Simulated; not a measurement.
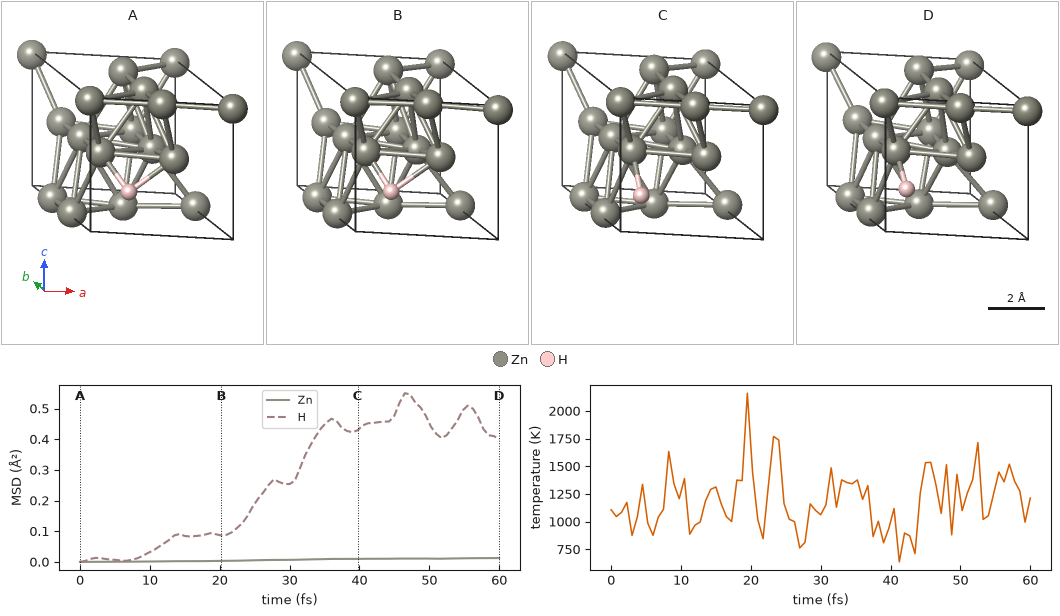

First-principles dynamics of Zn with an interstitial H (13 atoms in the cell), 60 fs long. Frames (A at 0 fs, B at 20 fs, C at 40 fs, D at 60 fs) and the history of the run. A ball-and-stick model of the simulation cell, seen slightly off an axis. Bonds to atoms that aren't drawn are left out.

The calculation used DFT PBE, scalar-relativistic, plane waves, PAW. Set-up: plane-wave cutoff 420 eV; k-point mesh 2 × 2 × 2; Fermi-Dirac smearing 0.15 eV; low-accuracy preset; Langevin thermostat (NVT); set temperature 1200 K; time step 0.75 fs; friction 0.5 per fs.

Question: What do the frames and curves show?

Answer: The mean temperature in the second half is 1199 K (standard deviation 247 K). The potential energy in the second half lies on average 19.2 meV per atom above the first frame. Root-mean-square distances from the starting positions over the second half, with the common drift of all atoms taken out: H 0.66 Å, Zn 0.10 Å. The run lasts only 60 fs, too short to tell vibration from diffusion. The friction is so strong that the slow modes are overdamped, and the motion no longer resembles free dynamics.

Limits of the set-up: the k-point mesh may be coarse for a cell with partly filled bands; the program's low-accuracy preset was used; the periodic images lie only 4.9 Å apart, so the values are limited by the cell's size.

Time and hardware: the PBE dynamics run behind this (13 atoms in its input) needed 9.7 min of wall time on one thread of Arm Neoverse V2, with a peak memory of 0.54 GiB. Command: `dft run input.yaml --threads 1 --pin off --max-ram 3072MiB --backend cpu --events-out ev --progress --plain --runs-dir out`. The host was shared, so the time is rough. The program was a development build.
